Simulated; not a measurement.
MoI3 (space group Pm-3m, No. 221). Coordinates: the end point of a relaxation with DFT, PBEsol, PAW with the program's default frozen-core files, scalar-relativistic; the starting structure was generated, so it need not be a known form of this composition.

```
CELL_PARAMETERS angstrom
5.45207 0.00000 0.00000
0.00000 5.45207 0.00000
0.00000 0.00000 5.45207
ATOMIC_POSITIONS crystal
Mo 0.00000 0.00000 0.00000
I 0.50000 0.00000 0.00000
I 0.00000 0.50000 0.00000
I 0.00000 0.00000 0.50000
```

Bonds are taken as I–Mo below 3.1 Å. Simplification: prune 0- and 1-connected atoms, fold 2-connected ones into links.

What net does this leave?

The result is a uninodal 6-connected, three-periodic net: Mo is a 6-connected node. I becomes part of the edges. It is the pcu net, known from NaCl, ReO3 and the B-X framework of perovskite. It is a single net, without interpenetration.

| node | links | point symbol | coordination sequence |
| --- | --- | --- | --- |
| Mo | 6 | 4¹²·6³ | 6 18 38 66 102 146 |

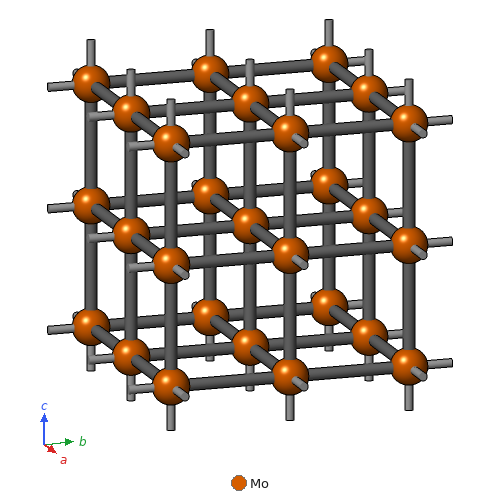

Nodes are coloured by topological kind. Edges to nodes outside the piece are drawn as stubs.

Run time: the run behind this (4 atoms in its input) took 17 s of wall time on one thread of Intel Xeon 6975P-C (Granite Rapids), with a peak memory of 0.51 GiB. The command was `dft run input.yaml --threads 1 --pin off --max-ram 3072MiB --backend cpu --events-out ev --progress --plain --runs-dir out`. The host was shared, and the program was a development build.
